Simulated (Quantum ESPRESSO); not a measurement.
# WS2: geometry relaxation (part 3 of 4)

Continued. System: WS2 (3 atoms in the cell). Method: Kohn-Sham DFT of a periodic cell, PBE, SSSP 1.3 efficiency PBE, no spin polarisation (Quantum ESPRESSO 7.5); cutoff 748.31 eV, 10×10×1 k-mesh, Gaussian smearing of 0.02 eV. 

Geometry of the input (Å; fractional positions):
```
3.2161  0.0000  0.0000
-1.6080  2.7306  0.0000
0.0000  0.0000  21.1400
S  0.6667  0.3333  0.4257
W  0.3333  0.6667  0.5000
S  0.6667  0.3333  0.5743
```

**What the program printed, continued**
```
   -74.9088 -39.3163 -39.1256 -39.0991 -13.4834 -13.1977  -7.0942  -6.0677
    -5.2019  -4.4126  -3.0076  -2.9228  -1.5329   1.8632   2.4116   3.1232
     3.5579   4.7443   7.1423   7.2263

          k = 0.2000 0.1178 0.0000 (  8580 PWs)   bands (ev):

   -74.9207 -39.1417 -39.1318 -39.0268 -15.0110 -13.7793  -6.5339  -5.0296
    -4.3235  -3.2155  -3.0794  -2.3860  -1.4506   1.3732   1.7927   2.0244
     2.9222   5.0247   5.1956   5.6726

          k = 0.2000 0.2356 0.0000 (  8605 PWs)   bands (ev):

   -74.9171 -39.1879 -39.1289 -39.0570 -14.6013 -13.6238  -6.2315  -5.4548
    -4.7384  -3.9617  -2.9695  -2.2876  -1.7456   1.2156   1.8357   2.0551
     3.4780   5.5846   5.7464   6.2524

          k = 0.2000 0.3533 0.0000 (  8630 PWs)   bands (ev):

   -74.9127 -39.2449 -39.1130 -39.1059 -14.0372 -13.4068  -6.3671  -5.3936
    -5.2961  -4.4726  -3.4411  -2.4194  -1.7545   1.2419   2.1634   2.2757
     3.9234   6.3998   6.6030   6.6835

          k = 0.2000 0.4711 0.0000 (  8643 PWs)   bands (ev):

   -74.9092 -39.2830 -39.1530 -39.1002 -13.5159 -13.2043  -6.6636  -6.1227
    -5.0453  -4.4307  -3.9907  -2.8112  -1.4873   1.5964   2.4598   2.5939
     4.0590   5.7126   7.1804   7.5567

          k = 0.2000 0.5889 0.0000 (  8637 PWs)   bands (ev):

   -74.9078 -39.2955 -39.1728 -39.0952 -13.2958 -13.1187  -6.7627  -6.4082
    -5.1259  -4.3297  -4.0936  -3.0418  -1.2044   1.5136   2.7297   2.8323
     4.0431   5.0471   7.2490   8.4675

          k = 0.2000 0.0000 0.0000 (  8587 PWs)   bands (ev):

   -74.9221 -39.1466 -39.1065 -39.0191 -15.1588 -13.8349  -6.6717  -4.7908
    -4.0122  -3.2992  -3.2203  -2.1477  -1.2861   1.3937   1.8360   1.8724
     2.7995   4.8554   5.0104   5.5028

          k = 0.3000 0.1767 0.0000 (  8606 PWs)   bands (ev):

   -74.9158 -39.2307 -39.1234 -39.0503 -14.3870 -13.5586  -6.4354  -5.4611
    -5.1294  -3.7262  -2.7192  -2.5778  -2.0054   1.5464   1.6834   2.5660
     3.4540   5.7260   6.0158   6.3179

          k = 0.3000 0.2944 0.0000 (  8636 PWs)   bands (ev):

   -74.9127 -39.2740 -39.1124 -39.0800 -13.9796 -13.4067  -6.6739  -5.5419
    -5.3033  -4.2166  -2.9374  -2.6623  -1.8392   1.4448   2.1252   2.6264
     3.7886   5.8659   6.5123   6.6162

          k = 0.3000 0.4122 0.0000 (  8660 PWs)   bands (ev):

   -74.9097 -39.2896 -39.1377 -39.1014 -13.5361 -13.2289  -6.6908  -6.1057
    -5.0777  -4.3870  -3.9128  -2.8170  -1.5147   1.5808   2.4796   2.6094
     4.1032   5.6249   7.2393   7.5384

          k = 0.3000 0.5300 0.0000 (  8668 PWs)   bands (ev):

   -74.9078 -39.2701 -39.2027 -39.0946 -13.2426 -13.1020  -6.5406  -6.3916
    -5.1419  -4.6954  -4.2056  -3.1529  -1.0417   1.1585   2.4838   3.0015
     4.4958   5.6225   6.4423   8.2560

          k = 0.3000-0.0589 0.0000 (  8601 PWs)   bands (ev):

   -74.9177 -39.1874 -39.1302 -39.0488 -14.6227 -13.6424  -6.2371  -5.4397
    -4.6988  -3.9594  -3.0088  -2.3103  -1.6975   1.2340   1.7680   2.1813
     3.3983   5.5664   5.7257   6.2342

          k = 0.4000 0.2356 0.0000 (  8619 PWs)   bands (ev):

   -74.9118 -39.3099 -39.1085 -39.0689 -13.7930 -13.3593  -7.0613  -5.7556
    -5.2920  -4.0735  -2.9588  -2.2129  -2.0308   1.7941   2.0515   3.0330
     3.7494   5.0001   6.5916   6.6137

          k = 0.4000 0.3533 0.0000 (  8644 PWs)   bands (ev):

   -74.9101 -39.3243 -39.1024 -39.0949 -13.5369 -13.2616  -7.1448  -6.0355
    -5.2293  -4.2609  -2.9628  -2.8801  -1.5821   1.8054   2.4456   3.1707
     3.6442   4.6533   7.1773   7.3043

          k = 0.4000 0.4711 0.0000 (  8672 PWs)   bands (ev):

   -74.9087 -39.3023 -39.1506 -39.0975 -13.3372 -13.1644  -6.7816  -6.3642
    -5.1469  -4.2469  -4.0215  -3.0819  -1.2235   1.4615   2.7527   2.7647
     4.1419   5.0082   7.3880   8.2419

          k = 0.4000 0.5889 0.0000 (  8661 PWs)   bands (ev):

   -74.9082 -39.2712 -39.1947 -39.0957 -13.2644 -13.1222  -6.5160  -6.3555
    -5.1593  -4.7089  -4.1704  -3.1809  -1.0011   1.0958   2.4916   2.9107
     4.5421   5.6569   6.4911   8.2512

          k = 0.4000-0.1178 0.0000 (  8619 PWs)   bands (ev):

   -74.9131 -39.2697 -39.1135 -39.0775 -14.0009 -13.4232  -6.6365  -5.5135
    -5.3039  -4.1957  -3.0314  -2.6990  -1.7440   1.4893   1.9530   2.7276
     3.7189   5.9328   6.4846   6.6030

          k = 0.4000 0.0000 0.0000 (  8605 PWs)   bands (ev):

   -74.9137 -39.2430 -39.1153 -39.0923 -14.0794 -13.4445  -6.3198  -5.3444
    -5.3150  -4.4325  -3.5211  -2.4523  -1.6579   1.2669   1.9978   2.3900
     3.8792   6.3474   6.5641   6.7462

          k =-0.5000-0.2944 0.0000 (  8640 PWs)   bands (ev):

   -74.9103 -39.3399 -39.1028 -39.0759 -13.5335 -13.2769  -7.3589  -5.9947
    -5.2886  -4.1950  -3.0355  -2.0798  -1.8374   1.9283   2.4221   3.1732
     3.8357   4.1836   6.7635   6.9411

          k =-0.5000-0.1767 0.0000 (  8639 PWs)   bands (ev):

   -74.9103 -39.3221 -39.1028 -39.0945 -13.5466 -13.2683  -7.1243  -6.0258
    -5.2330  -4.2449  -2.9842  -2.9197  -1.5299   1.8358   2.3039   3.2306
     3.5986   4.7104   7.1595   7.3040

          k =-0.5000-0.0589 0.0000 (  8648 PWs)   bands (ev):

   -74.9103 -39.2844 -39.1334 -39.1029 -13.5674 -13.2543  -6.6278  -6.0704
    -5.0797  -4.3534  -3.9981  -2.8544  -1.4210   1.5716   2.2601   2.6517
     4.1121   5.7244   7.1982   7.5228

     the Fermi energy is     0.8119 ev

!    total energy              =    -207.52004113 Ry
     estimated scf accuracy    <          2.0E-11 Ry
     smearing contrib. (-TS)   =      -0.00000000 Ry
     internal energy E=F+TS    =    -207.52004113 Ry

     The total energy is F=E-TS. E is the sum of the following terms:
     one-electron contribution =   -1200.79693549 Ry
     hartree contribution      =     599.80210290 Ry
     xc contribution           =     -58.17643109 Ry
     ewald contribution        =     451.65122254 Ry

     convergence has been achieved in   6 iterations

     negative rho (up, down):  6.834E-02 0.000E+00

     Forces acting on atoms (cartesian axes, Ry/au):

     atom    1 type  1   force =     0.00000000   -0.00014497   -0.00046722
     atom    2 type  2   force =     0.00000000    0.00028995    0.00000000
     atom    3 type  1   force =     0.00000000   -0.00014497    0.00046722

     Total force =     0.000750     Total SCF correction =     0.000010
     Energy error            =      9.3E-06 Ry
     Gradient error          =      4.7E-04 Ry/Bohr

     number of scf cycles    =   3
     number of bfgs steps    =   2

     energy             old  =    -207.5200318652 Ry
     energy             new  =    -207.5200411317 Ry

     CASE: energy            _new < energy            _old

     new trust radius        =       0.0006525801 bohr
     new conv_thr            =            6.0E-12 Ry

ATOMIC_POSITIONS (crystal)
S                0.6670798591        0.3341597182        0.4255792217
W                0.3325069484        0.6650138970        0.5000000000
S                0.6670798591        0.3341597182        0.5744207783

     NEW-OLD atomic charge density approx. for the potential

     negative rho (up, down):  6.835E-02 0.000E+00

     Self-consistent Calculation

     iteration #  1     ecut=    55.00 Ry     beta= 0.50
     Davidson diagonalization with overlap
     ethr =  1.00E-06,  avg # of iterations =  2.0

     Threshold (ethr) on eigenvalues was too large:
     Diagonalizing with lowered threshold

     Davidson diagonalization with overlap
     ethr =  3.18E-10,  avg # of iterations =  4.4

     negative rho (up, down):  6.835E-02 0.000E+00

     total energy              =    -207.52004159 Ry
     estimated scf accuracy    <       0.00000005 Ry

     iteration #  2     ecut=    55.00 Ry     beta= 0.50
     Davidson diagonalization with overlap
     ethr =  1.93E-10,  avg # of iterations =  2.0

     negative rho (up, down):  6.835E-02 0.000E+00

     total energy              =    -207.52004159 Ry
     estimated scf accuracy    <       0.00000011 Ry

     iteration #  3     ecut=    55.00 Ry     beta= 0.50
     Davidson diagonalization with overlap
     ethr =  1.93E-10,  avg # of iterations =  2.0

     negative rho (up, down):  6.835E-02 0.000E+00

     total energy              =    -207.52004161 Ry
     estimated scf accuracy    <          2.8E-09 Ry

     iteration #  4     ecut=    55.00 Ry     beta= 0.50
     Davidson diagonalization with overlap
     ethr =  1.06E-11,  avg # of iterations =  2.0

     negative rho (up, down):  6.835E-02 0.000E+00

     total energy              =    -207.52004161 Ry
     estimated scf accuracy    <          1.9E-10 Ry

     iteration #  5     ecut=    55.00 Ry     beta= 0.50
     Davidson diagonalization with overlap
     ethr =  7.23E-13,  avg # of iterations =  3.7

     negative rho (up, down):  6.835E-02 0.000E+00

     total energy              =    -207.52004161 Ry
     estimated scf accuracy    <          9.5E-12 Ry

     iteration #  6     ecut=    55.00 Ry     beta= 0.50
     Davidson diagonalization with overlap
     ethr =  1.00E-13,  avg # of iterations =  3.3

     negative rho (up, down):  6.835E-02 0.000E+00

     End of self-consistent calculation

          k = 0.0000 0.0000 0.0000 (  8589 PWs)   bands (ev):

   -74.9264 -39.1622 -39.0257 -38.9938 -15.6182 -14.0000  -7.2093  -3.8202
    -3.5929  -2.9997  -2.5525  -2.4107  -0.9366   1.9452   2.0394   2.0528
     2.2382   4.0544   4.4382   4.5695

          k = 0.0000 0.1178 0.0000 (  8566 PWs)   bands (ev):

   -74.9247 -39.1561 -39.0338 -39.0270 -15.4518 -13.9361  -7.0099  -4.0324
    -3.6581  -3.4807  -2.8159  -2.2188  -1.0125   1.8609   1.8954   1.9010
     2.2518   4.4228   4.6398   4.9957

          k = 0.0000 0.2356 0.0000 (  8626 PWs)   bands (ev):

   -74.9203 -39.1403 -39.1133 -39.0552 -14.9894 -13.7586  -6.5138  -4.9340
    -4.2645  -3.3755  -3.2332  -2.3440  -1.3938   1.4491   1.6381   2.0080
     2.8782   5.0353   5.2166   5.6811

          k = 0.0000 0.3533 0.0000 (  8656 PWs)   bands (ev):

   -74.9149 -39.2181 -39.1207 -39.0814 -14.3455 -13.5145  -6.4094  -5.3752
    -5.0948  -3.9177  -2.7318  -2.6825  -1.9446   1.5733   1.5777   2.5268
     3.4057   5.7035   6.0587   6.3578

          k = 0.0000 0.4711 0.0000 (  8646 PWs)   bands (ev):

   -74.9105 -39.3016 -39.1048 -39.1025 -13.7329 -13.2909  -7.0159  -5.7637
    -5.2413  -4.2847  -2.9015  -2.3852  -1.9617   1.8064   2.0395   2.9657
     3.6847   5.0796   6.5660   6.6264

          k = 0.0000-0.5889 0.0000 (  8656 PWs)   bands (ev):

   -74.9088 -39.3332 -39.1105 -39.0987 -13.4653 -13.1976  -7.3046  -6.0232
    -5.2642  -4.4128  -2.9657  -2.2762  -1.7399   1.9959   2.4235   3.0887
     3.7633   4.2566   6.6387   6.9145

          k = 0.1000 0.0589 0.0000 (  8585 PWs)   bands (ev):

   -74.9249 -39.1565 -39.0527 -39.0053 -15.4572 -13.9412  -7.0162  -4.1786
    -3.5248  -3.4836  -2.6925  -2.2847  -1.0301   1.7123   1.8658   2.0645
     2.3167   4.4195   4.6340   4.9879

          k = 0.1000 0.1767 0.0000 (  8600 PWs)   bands (ev):

   -74.9218 -39.1456 -39.0957 -39.0369 -15.1423 -13.8205  -6.6559  -4.7311
    -4.0017  -3.3508  -3.3197  -2.1279  -1.2627   1.4233   1.7875   1.7898
     2.8268   4.8638   5.0264   5.5102

          k = 0.1000 0.2944 0.0000 (  8642 PWs)   bands (ev):

   -74.9169 -39.1781 -39.1279 -39.0737 -14.5853 -13.6071  -6.2221  -5.3943
    -4.6810  -4.0669  -3.0583  -2.2924  -1.7063   1.1975   1.7928   2.0604
     3.4400   5.5894   5.7619   6.2543

          k = 0.1000 0.4122 0.0000 (  8648 PWs)   bands (ev):

   -74.9120 -39.2635 -39.1101 -39.1061 -13.9440 -13.3653  -6.6337  -5.5305
    -5.2419  -4.3381  -3.0568  -2.6610  -1.8045   1.4359   2.0763   2.6083
     3.7289   5.9317   6.5428   6.6431

          k = 0.1000 0.5300 0.0000 (  8641 PWs)   bands (ev):

   -74.9089 -39.3162 -39.1255 -39.0991 -13.4819 -13.1969  -7.0931  -6.0667
    -5.2009  -4.4112  -3.0067  -2.9235  -1.5324   1.8633   2.4118   3.1224
     3.5568   4.7441   7.1411   7.2259

          k = 0.2000 0.1178 0.0000 (  8580 PWs)   bands (ev):

   -74.9209 -39.1418 -39.1317 -39.0267 -15.0095 -13.7789  -6.5329  -5.0278
    -4.3225  -3.2138  -3.0772  -2.3863  -1.4509   1.3721   1.7921   2.0241
     2.9218   5.0245   5.1956   5.6725

          k = 0.2000 0.2356 0.0000 (  8605 PWs)   bands (ev):

   -74.9173 -39.1878 -39.1289 -39.0569 -14.5998 -13.6232  -6.2300  -5.4535
    -4.7374  -3.9605  -2.9678  -2.2877  -1.7455   1.2147   1.8351   2.0549
     3.4771   5.5844   5.7464   6.2522

          k = 0.2000 0.3533 0.0000 (  8630 PWs)   bands (ev):

   -74.9129 -39.2448 -39.1131 -39.1059 -14.0358 -13.4061  -6.3654  -5.3922
    -5.2953  -4.4719  -3.4399  -2.4197  -1.7538   1.2411   2.1635   2.2753
     3.9222   6.4000   6.6031   6.6817

          k = 0.2000 0.4711 0.0000 (  8643 PWs)   bands (ev):

   -74.9093 -39.2829 -39.1529 -39.1002 -13.5145 -13.2035  -6.6623  -6.1212
    -5.0444  -4.4301  -3.9898  -2.8117  -1.4866   1.5961   2.4602   2.5929
     4.0580   5.7117   7.1797   7.5567

          k = 0.2000 0.5889 0.0000 (  8637 PWs)   bands (ev):

   -74.9080 -39.2954 -39.1727 -39.0953 -13.2943 -13.1178  -6.7616  -6.4067
    -5.1248  -4.3290  -4.0928  -3.0424  -1.2039   1.5144   2.7284   2.8318
     4.0425   5.0465   7.2481   8.4668

          k = 0.2000 0.0000 0.0000 (  8587 PWs)   bands (ev):

   -74.9222 -39.1466 -39.1064 -39.0190 -15.1573 -13.8345  -6.6708  -4.7889
    -4.0113  -3.2979  -3.2181  -2.1476  -1.2865   1.3927   1.8353   1.8721
     2.7993   4.8553   5.0104   5.5026

          k = 0.3000 0.1767 0.0000 (  8606 PWs)   bands (ev):

   -74.9159 -39.2306 -39.1234 -39.0503 -14.3856 -13.5580  -6.4337  -5.4602
    -5.1285  -3.7245  -2.7198  -2.5759  -2.0052   1.5456   1.6831   2.5655
     3.4531   5.7256   6.0158   6.3172

          k = 0.3000 0.2944 0.0000 (  8636 PWs)   bands (ev):

   -74.9129 -39.2739 -39.1125 -39.0799 -13.9782 -13.4060  -6.6723  -5.5409
    -5.3025  -4.2155  -2.9362  -2.6626  -1.8385   1.4442   2.1252   2.6257
     3.7875   5.8654   6.5117   6.6162

          k = 0.3000 0.4122 0.0000 (  8660 PWs)   bands (ev):

   -74.9099 -39.2895 -39.1376 -39.1015 -13.5347 -13.2281  -6.6894  -6.1043
    -5.0768  -4.3866  -3.9118  -2.8174  -1.5140   1.5804   2.4800   2.6084
     4.1021   5.6239   7.2387   7.5384

          k = 0.3000 0.5300 0.0000 (  8668 PWs)   bands (ev):

   -74.9080 -39.2699 -39.2026 -39.0947 -13.2412 -13.1011  -6.5390  -6.3904
    -5.1409  -4.6945  -4.2053  -3.1534  -1.0411   1.1595   2.4824   3.0006
     4.4949   5.6213   6.4422   8.2560

          k = 0.3000-0.0589 0.0000 (  8601 PWs)   bands (ev):

   -74.9178 -39.1873 -39.1302 -39.0487 -14.6213 -13.6419  -6.2357  -5.4385
    -4.6978  -3.9582  -3.0071  -2.3105  -1.6971   1.2330   1.7676   2.1810
     3.3974   5.5662   5.7256   6.2340

          k = 0.4000 0.2356 0.0000 (  8619 PWs)   bands (ev):

   -74.9120 -39.3098 -39.1086 -39.0688 -13.7916 -13.3584  -7.0599  -5.7550
    -5.2912  -4.0718  -2.9593  -2.2114  -2.0304   1.7945   2.0511   3.0323
     3.7482   4.9999   6.5915   6.6129

          k = 0.4000 0.3533 0.0000 (  8644 PWs)   bands (ev):

   -74.9103 -39.3241 -39.1025 -39.0948 -13.5355 -13.2607  -7.1435  -6.0347
    -5.2283  -4.2597  -2.9632  -2.8791  -1.5814   1.8055   2.4458   3.1696
     3.6433   4.6529   7.1763   7.3039

          k = 0.4000 0.4711 0.0000 (  8672 PWs)   bands (ev):

   -74.9089 -39.3021 -39.1505 -39.0976 -13.3358 -13.1635  -6.7804  -6.3629
    -5.1458  -4.2464  -4.0207  -3.0824  -1.2229   1.4624   2.7513   2.7643
     4.1409   5.0074   7.3871   8.2415

          k = 0.4000 0.5889 0.0000 (  8661 PWs)   bands (ev):

   -74.9084 -39.2711 -39.1946 -39.0957 -13.2630 -13.1213  -6.5145  -6.3543
    -5.1582  -4.7081  -4.1701  -3.1813  -1.0005   1.0970   2.4903   2.9099
     4.5409   5.6556   6.4909   8.2511

          k = 0.4000-0.1178 0.0000 (  8619 PWs)   bands (ev):

   -74.9133 -39.2695 -39.1135 -39.0774 -13.9995 -13.4224  -6.6349  -5.5126
    -5.3031  -4.1945  -3.0303  -2.6994  -1.7431   1.4886   1.9532   2.7272
     3.7174   5.9323   6.4840   6.6030

          k = 0.4000 0.0000 0.0000 (  8605 PWs)   bands (ev):

   -74.9138 -39.2429 -39.1154 -39.0922 -14.0780 -13.4438  -6.3181  -5.3432
    -5.3143  -4.4317  -3.5200  -2.4527  -1.6570   1.2659   1.9982   2.3896
     3.8777   6.3475   6.5641   6.7445

          k =-0.5000-0.2944 0.0000 (  8640 PWs)   bands (ev):

   -74.9104 -39.3398 -39.1029 -39.0758 -13.5321 -13.2760  -7.3576  -5.9942
    -5.2877  -4.1933  -3.0360  -2.0785  -1.8372   1.9289   2.4220   3.1724
     3.8344   4.1835   6.7630   6.9395

          k =-0.5000-0.1767 0.0000 (  8639 PWs)   bands (ev):

   -74.9104 -39.3220 -39.1029 -39.0944 -13.5452 -13.2674  -7.1230  -6.0250
    -5.2320  -4.2436  -2.9847  -2.9189  -1.5292   1.8362   2.3040   3.2299
     3.5971   4.7101   7.1584   7.3037

          k =-0.5000-0.0589 0.0000 (  8648 PWs)   bands (ev):

   -74.9104 -39.2843 -39.1334 -39.1029 -13.5660 -13.2534  -6.6264  -6.0691
    -5.0788  -4.3528  -3.9972  -2.8549  -1.4202   1.5715   2.2605   2.6508
     4.1107   5.7234   7.1975   7.5227

     the Fermi energy is     0.8112 ev

!    total energy              =    -207.52004161 Ry
     estimated scf accuracy    <          7.6E-13 Ry
     smearing contrib. (-TS)   =      -0.00000000 Ry
     internal energy E=F+TS    =    -207.52004161 Ry

     The total energy is F=E-TS. E is the sum of the following terms:
     one-electron contribution =   -1200.70403623 Ry
     hartree contribution      =     599.75593592 Ry
     xc contribution           =     -58.17585802 Ry
     ewald contribution        =     451.60391672 Ry

     convergence has been achieved in   6 iterations

     negative rho (up, down):  6.835E-02 0.000E+00

     Forces acting on atoms (cartesian axes, Ry/au):

     atom    1 type  1   force =     0.00000000   -0.00011651   -0.00020666
     atom    2 type  2   force =     0.00000000    0.00023302    0.00000000
     atom    3 type  1   force =     0.00000000   -0.00011651    0.00020666

     Total force =     0.000408     Total SCF correction =     0.000002
     Energy error            =      4.8E-07 Ry
     Gradient error          =      2.3E-04 Ry/Bohr

     bfgs converged in   4 scf cycles and   3 bfgs steps
     (criteria: energy <  1.0E-05 Ry, force <  4.0E-04 Ry/Bohr)

     End of BFGS Geometry Optimization

     Final energy             =    -207.5200416104 Ry

     File ./tmp/pwscf.bfgs deleted, as requested
Begin final coordinates

ATOMIC_POSITIONS (crystal)
S                0.6670798591        0.3341597182        0.4255792217
W                0.3325069484        0.6650138970        0.5000000000
S                0.6670798591        0.3341597182        0.5744207783
End final coordinates

=------------------------------------------------------------------------------=
   JOB DONE.
=------------------------------------------------------------------------------=
```

**Trajectory as extended XYZ (Å, eV, eV/Å), 4 frames, from step=0 to step=3**
```
3
Lattice="3.2161 0.0000 0.0000 -1.6080 2.7306 0.0000 0.0000 0.0000 21.1400" Properties=species:S:1:pos:R:3:forces:R:3 step=0 energy=-2823.45330
S     1.6080    0.9102    9.0000    0.0000   0.0700  -0.0714
W     0.0000    1.8204   10.5700    0.0000  -0.1401   0.0000
S     1.6080    0.9102   12.1400    0.0000   0.0700   0.0714
3
Lattice="3.2161 0.0000 0.0000 -1.6080 2.7306 0.0000 0.0000 0.0000 21.1400" Properties=species:S:1:pos:R:3:forces:R:3 step=1 energy=-2823.45387
S     1.6080    0.9116    8.9985    0.0000   0.0234  -0.0410
W     0.0000    1.8175   10.5700    0.0000  -0.0468   0.0000
S     1.6080    0.9116   12.1415    0.0000   0.0234   0.0410
3
Lattice="3.2161 0.0000 0.0000 -1.6080 2.7306 0.0000 0.0000 0.0000 21.1400" Properties=species:S:1:pos:R:3:forces:R:3 step=2 energy=-2823.45400
S     1.6080    0.9125    8.9971    0.0000  -0.0037  -0.0120
W     0.0000    1.8158   10.5700    0.0000   0.0075   0.0000
S     1.6080    0.9125   12.1429    0.0000  -0.0037   0.0120
3
Lattice="3.2161 0.0000 0.0000 -1.6080 2.7306 0.0000 0.0000 0.0000 21.1400" Properties=species:S:1:pos:R:3:forces:R:3 step=3 energy=-2823.45400
S     1.6080    0.9124    8.9967    0.0000  -0.0030  -0.0053
W     0.0000    1.8159   10.5700    0.0000   0.0060   0.0000
S     1.6080    0.9124   12.1433    0.0000  -0.0030   0.0053
```

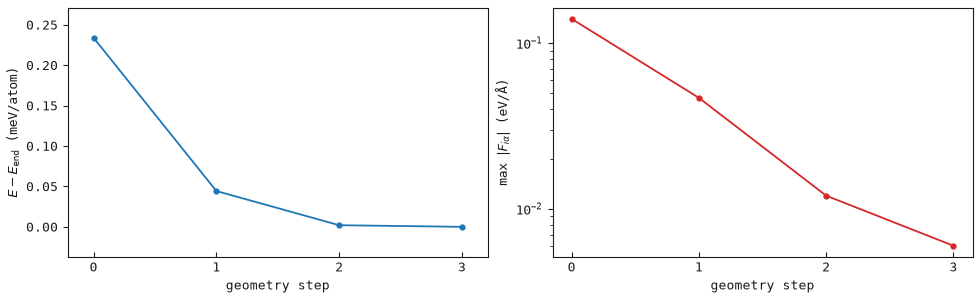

Figure 1. Progress of the relaxation, step by step (steps are counted from 0). The largest move is that of W2, 0.005 Å. Largest moves by element: W 0.005 Å, S 0.004 Å. The lattice vectors keep their values. Distances before and after: S1–W2 2.404 → 2.411 Å. After 3 geometry steps the energy has fallen by 0.2 meV per atom. The largest force component goes from 0.14 to 0.006 eV/Å. (Atoms are counted from 1 in the order of the input.)

Timing: the PBE relaxation behind this (3 atoms in its input) took 16 min of wall time on one thread of AMD EPYC 7571. Command: `OMP_NUM_THREADS=1 pw.x -in pw.in > pw.out`. The host was shared with other jobs.
